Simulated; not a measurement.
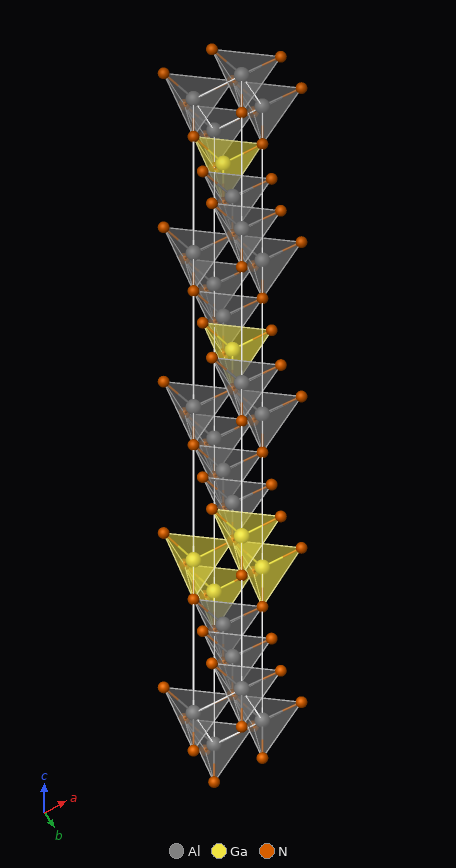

View from a general direction, drawn as a polyhedral model. The conventional unit cell is drawn as a box. Some atoms of the next cells are drawn as well.

Al3GaN4, space group R3m (No. 160), a = 3.11 Å, b = 3.11 Å, c = 30.50 Å, α = 90.00°, β = 90.00°, γ = 120.00°.

Theory: difference of finished runs, DFT, r2SCAN, plane waves, PAW. Numerical settings: plane-wave cutoff 500 eV.

Question: How large a gap does the method give, if there is one?

Answer: An insulator at this level, with a gap of 3.55 eV.

The cell started as a structure type filled with these elements by a generator (whether the compound takes this form wasn't checked). Earlier steps of the study, as a rule a relaxation of our own, may have changed the cell and positions, so they can lie some per cent off the listed ones. It went into a calculation with the program.
